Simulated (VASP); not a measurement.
**MgS: band-structure calculation**

System: MgS (R3m, 2 atoms in the cell).
Method: DFT, r2SCAN, plane waves, PAW (VASP 6.6.1).

The structure was built on a prototype by a generator. The geometry comes from this level: r2SCAN (a point of a series of strains). It belongs to a series of runs on one base structure; here: shear_111 strain -0.5%.

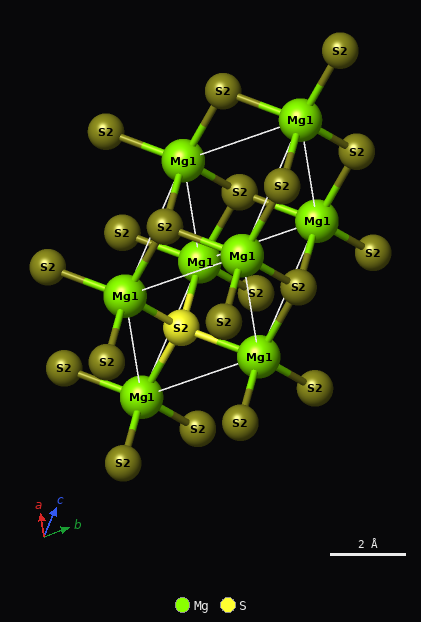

Fig. 1: The structure (ball-and-stick view of the cell of the calculation, seen at an oblique angle; neighbours outside the cell are drawn fainter; atoms are numbered from 1 in the order of the input). Near neighbours in the crystal (not all of them lie inside the picture): Mg has 4 S at 2.45 Å; S has 4 Mg at 2.45 Å.

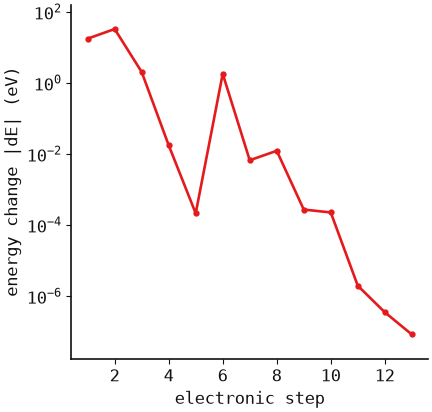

Fig. 2: Convergence of the self-consistent field: energy change |dE| against the electronic step. It takes 13 electronic steps. The density is held fixed in the first few steps, and dE rises again when its update begins.

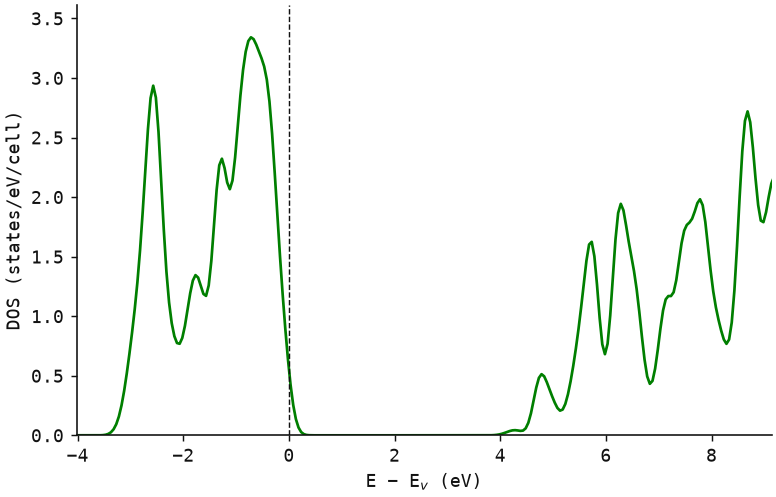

Fig. 3: Density of states (the curve is built from the levels of the k mesh with Gaussians 0.3 eV wide, which also blur the band edges), with energies from the valence-band top. There is a gap of 4.14 eV on the k-point mesh. Small ripples come from the finite k-point mesh.

These pictures come from the run below.

**INCAR**
```
ENCUT = 520.000000
SIGMA = 0.010000
EDIFF = 1.00e-07
ALGO = Normal
METAGGA = R2SCAN
PREC = Accurate
IBRION = -1
ISIF = 2
ISMEAR = 0
NBANDS = 11
NELM = 120
NSW = 0
LASPH = .TRUE.
LCHARG = .TRUE.
LELF = .TRUE.
LWAVE = .FALSE.
LREAL = .FALSE.
```

**KPOINTS**
```
KPOINTS created by Atomic Simulation Environment
0
Gamma
8 8 8
0 0 0
```

**KPOINTS_OPT**
```
special points
6
Reciprocal
0.0000000000 0.0000000000 0.0000000000 1
-0.5000000000 -0.5000000000 0.0000000000 1
-0.3750000000 -0.3750000000 0.2500000000 1
-0.3750000000 0.0000000000 0.3750000000 1
0.0000000000 0.0000000000 0.5000000000 1
-0.5000000000 -0.2500000000 0.2500000000 1
```

**POSCAR**
```
Mg S
 1.0000000000000000
    -0.0094362561000000    2.8214405849999999    2.8214405849999999
     2.8214405849999999   -0.0094362561000000    2.8214405849999999
     2.8214405849999999    2.8214405849999999   -0.0094362561000000
 Mg  S
   1   1
Cartesian
 -0.0017857469557495 -0.0017857469557495 -0.0017857469557495
  1.4101469754307498  1.4101469754307496  1.4101469754307496
```

Command:
```bash
mpirun -np 1 vasp_std
```

**OSZICAR**
```
N       E                     dE             d eps       ncg     rms          rms(c)
DAV:   1     0.175275007088E+02    0.17528E+02   -0.34633E+03  1446   0.591E+02
DAV:   2    -0.151908341556E+02   -0.32718E+02   -0.31108E+02  1726   0.103E+02
DAV:   3    -0.172117036413E+02   -0.20209E+01   -0.20175E+01  1757   0.278E+01
DAV:   4    -0.172292322636E+02   -0.17529E-01   -0.17527E-01  1703   0.311E+00
DAV:   5    -0.172294450068E+02   -0.21274E-03   -0.21274E-03  1848   0.339E-01    0.423E+00
DAV:   6    -0.154312774147E+02    0.17982E+01   -0.12565E+00  1541   0.556E+00    0.426E+00
DAV:   7    -0.154379208308E+02   -0.66434E-02   -0.26250E-01  1643   0.232E+00    0.268E+00
DAV:   8    -0.154501577195E+02   -0.12237E-01   -0.10782E-02  1544   0.774E-01    0.115E-01
DAV:   9    -0.154504297359E+02   -0.27202E-03   -0.21794E-04  1955   0.924E-02    0.107E-01
DAV:  10    -0.154506551072E+02   -0.22537E-03   -0.23054E-04  1496   0.132E-01    0.428E-02
DAV:  11    -0.154506570638E+02   -0.19566E-05   -0.14653E-06  1837   0.864E-03    0.366E-03
DAV:  12    -0.154506567130E+02    0.35080E-06   -0.90156E-08  1607   0.240E-03    0.651E-04
DAV:  13    -0.154506566299E+02    0.83168E-07   -0.15715E-08  1171   0.838E-04
   1 F= -.15450657E+02 E0= -.15450657E+02  d E =-.125931E-33
       N       E                     dE             ncg
DAV:   1     0.914631491949E+03   -0.14228E+04      132
DAV:   2     0.723837973860E+03   -0.19079E+03      177
DAV:   3     0.714663433895E+03   -0.91745E+01      162
DAV:   4     0.714592023657E+03   -0.71410E-01      155
DAV:   5     0.714591154177E+03   -0.86948E-03      189
DAV:   6     0.714591141839E+03   -0.12338E-04      150
DAV:   7     0.714591141561E+03   -0.27856E-06      186
DAV:   8     0.714591141554E+03   -0.66874E-08      145
```

**Parts of OUTCAR**
```
k-points           NKPTS =     65   k-points in BZ     NKDIM =     65   number of bands    NBANDS=     11

   NELECT =       8.0000    total number of electrons

   dimension x,y,z NGX =    30 NGY =   30 NGZ =   30
   dimension x,y,z NGXF=    60 NGYF=   60 NGZF=   60

  energy-cutoff  :      520.00
  volume of cell :       45.15
      direct lattice vectors                 reciprocal lattice vectors
    -0.009436256  2.821440585  2.821440585    -0.176327868  0.176919573  0.176919573
     2.821440585 -0.009436256  2.821440585     0.176919573 -0.176327868  0.176919573
     2.821440585  2.821440585 -0.009436256     0.176919573  0.176919573 -0.176327868

 k-points in reciprocal lattice and weights: KPOINTS created by Atomic Simulation Env
   0.00000000  0.00000000  0.00000000       0.002
   0.12500000 -0.00000000 -0.00000000       0.012
   0.25000000 -0.00000000 -0.00000000       0.012
   0.37500000 -0.00000000 -0.00000000       0.012
   0.50000000 -0.00000000 -0.00000000       0.006
   0.12500000  0.12500000 -0.00000000       0.012
   0.25000000  0.12500000 -0.00000000       0.023
   0.37500000  0.12500000 -0.00000000       0.023
   0.50000000  0.12500000 -0.00000000       0.023
  -0.37500000  0.12500000  0.00000000       0.023
  -0.25000000  0.12500000  0.00000000       0.023
  -0.12500000  0.12500000  0.00000000       0.012
   0.25000000  0.25000000 -0.00000000       0.012
   0.37500000  0.25000000 -0.00000000       0.023
   0.50000000  0.25000000 -0.00000000       0.023
  -0.37500000  0.25000000 -0.00000000       0.023
  -0.25000000  0.25000000  0.00000000       0.012
   0.37500000  0.37500000 -0.00000000       0.012
   0.50000000  0.37500000 -0.00000000       0.023
  -0.37500000  0.37500000  0.00000000       0.012
   0.50000000  0.50000000 -0.00000000       0.006
   0.12500000  0.12500000  0.12500000       0.004
   0.25000000  0.12500000  0.12500000       0.012
   0.37500000  0.12500000  0.12500000       0.012
   0.50000000  0.12500000  0.12500000       0.012
  -0.37500000  0.12500000  0.12500000       0.012
  -0.25000000  0.12500000  0.12500000       0.012
  -0.12500000  0.12500000  0.12500000       0.012
   0.25000000  0.25000000  0.12500000       0.012
   0.37500000  0.25000000  0.12500000       0.023
   0.50000000  0.25000000  0.12500000       0.023
  -0.37500000  0.25000000  0.12500000       0.023
  -0.25000000  0.25000000  0.12500000       0.023
  -0.12500000  0.25000000  0.12500000       0.023
   0.37500000  0.37500000  0.12500000       0.012
   0.50000000  0.37500000  0.12500000       0.023
  -0.37500000  0.37500000  0.12500000       0.023
  -0.25000000  0.37500000  0.12500000       0.023
  -0.12500000  0.37500000  0.12500000       0.023
   0.50000000  0.50000000  0.12500000       0.012
  -0.37500000  0.50000000  0.12500000       0.023
  -0.25000000  0.50000000  0.12500000       0.023
  -0.12500000  0.50000000  0.12500000       0.012
  -0.37500000 -0.37500000  0.12500000       0.012
  -0.25000000 -0.37500000  0.12500000       0.023
  -0.25000000 -0.25000000  0.12500000       0.012
   0.25000000  0.25000000  0.25000000       0.004
   0.37500000  0.25000000  0.25000000       0.012
   0.50000000  0.25000000  0.25000000       0.012
  -0.37500000  0.25000000  0.25000000       0.012
  -0.25000000  0.25000000  0.25000000       0.012
   0.37500000  0.37500000  0.25000000       0.012
   0.50000000  0.37500000  0.25000000       0.023
  -0.37500000  0.37500000  0.25000000       0.023
  -0.25000000  0.37500000  0.25000000       0.023
   0.50000000  0.50000000  0.25000000       0.012
  -0.37500000  0.50000000  0.25000000       0.023
  -0.25000000  0.50000000  0.25000000       0.012
  -0.37500000 -0.37500000  0.25000000       0.012
   0.37500000  0.37500000  0.37500000       0.004
   0.50000000  0.37500000  0.37500000       0.012
  -0.37500000  0.37500000  0.37500000       0.012
   0.50000000  0.50000000  0.37500000       0.012
  -0.37500000  0.50000000  0.37500000       0.012
   0.50000000  0.50000000  0.50000000       0.002

 E-fermi :   0.9021

 k-point     1 :       0.0000    0.0000    0.0000
  band No.  band energies     occupation
      1     -10.9557      2.00000
      2       0.7901      2.00000
      3       0.7901      2.00000
      4       0.8204      2.00000
      5       4.9558      0.00000
      6       9.3846      0.00000
      7       9.3846      0.00000
      8       9.4535      0.00000
      9      12.2662      0.00000
     10      12.2662      0.00000
     11      15.5456      0.00000

 k-point     2 :       0.1250   -0.0000   -0.0000
  band No.  band energies     occupation
      1     -10.8656      2.00000
      2       0.1337      2.00000
      3       0.7374      2.00000
      4       0.7629      2.00000
      5       5.6004      0.00000
      6       9.2167      0.00000
      7       9.5698      0.00000
      8       9.6290      0.00000
      9      11.7987      0.00000
     10      11.8132      0.00000
     11      14.7537      0.00000

 k-point     3 :       0.2500   -0.0000   -0.0000
  band No.  band energies     occupation
      1     -10.6324      2.00000
      2      -1.0517      2.00000
      3       0.6180      2.00000
      4       0.6397      2.00000
      5       6.4681      0.00000
      6       9.2759      0.00000
      7       9.5868      0.00000
      8       9.6291      0.00000
      9      11.8732      0.00000
     10      11.9214      0.00000
     11      13.8673      0.00000

 k-point     4 :       0.3750   -0.0000   -0.0000
  band No.  band energies     occupation
      1     -10.3723      2.00000
      2      -2.0055      2.00000
      3       0.5079      2.00000
      4       0.5262      2.00000
      5       6.6485      0.00000
      6       9.1935      0.00000
      7       9.2298      0.00000
      8       9.8567      0.00000
      9      13.2299      0.00000
     10      13.2968      0.00000
     11      13.9309      0.00000

 k-point     5 :       0.5000   -0.0000   -0.0000
  band No.  band energies     occupation
      1     -10.2546      2.00000
      2      -2.3688      2.00000
      3       0.4648      2.00000
      4       0.4817      2.00000
      5       6.6175      0.00000
      6       9.0108      0.00000
      7       9.0473      0.00000
      8      10.0923      0.00000
      9      14.6495      0.00000
     10      14.6708      0.00000
     11      14.7174      0.00000

 [... the levels of 59 k-points are left out ...]

 k-point    65 :       0.5000    0.5000    0.5000
  band No.  band energies     occupation
      1     -10.2437      2.00000
      2      -2.3560      2.00000
      3       0.4509      2.00000
      4       0.4509      2.00000
      5       6.5868      0.00000
      6       8.9904      0.00000
      7       8.9904      0.00000
      8      10.0964      0.00000
      9      14.6761      0.00000
     10      14.7204      0.00000
     11      14.7204      0.00000

  Total        0.0072167      0.0072167      0.0072167      0.0303891      0.0303891      0.0303891
  in kB        0.2561146      0.2561146      0.2561146      1.0784818      1.0784818      1.0784818
  external PRESSURE =       0.2561146 kB  Pullay stress =       0.0000000 kB

 POSITION                                       TOTAL-FORCE (eV/Angst)
 -----------------------------------------------------------------------------------
      5.63166      5.63166      5.63166         0.000105      0.000105      0.000105
      1.41015      1.41015      1.41015        -0.000105     -0.000105     -0.000105
 -----------------------------------------------------------------------------------
    total drift:                                0.000299      0.000299      0.000299

  FREE ENERGIE OF THE ION-ELECTRON SYSTEM (eV)
  ---------------------------------------------------
  free  energy   TOTEN  =       -15.4506566299 eV

  energy  without entropy=      -15.4506566299  energy(sigma->0) =      -15.45065663
```

**Summary**

```csv
quantity,value
outcome,converged
space group (tolerance 0.01 Å),R3m (160)
electrons treated,8
free energy,−15.4507 eV
Fermi energy,0.902 eV
band gap,4.14 eV
pressure,0.03 GPa
largest force (length of the vector),under 0.001 eV/Å
hardware,"1 CPU thread, shared host"
wall time,95 s
peak memory,0.19 GiB
```

Hardware: one MPI rank of Intel Xeon Platinum 8488C. The machine was shared with other jobs.
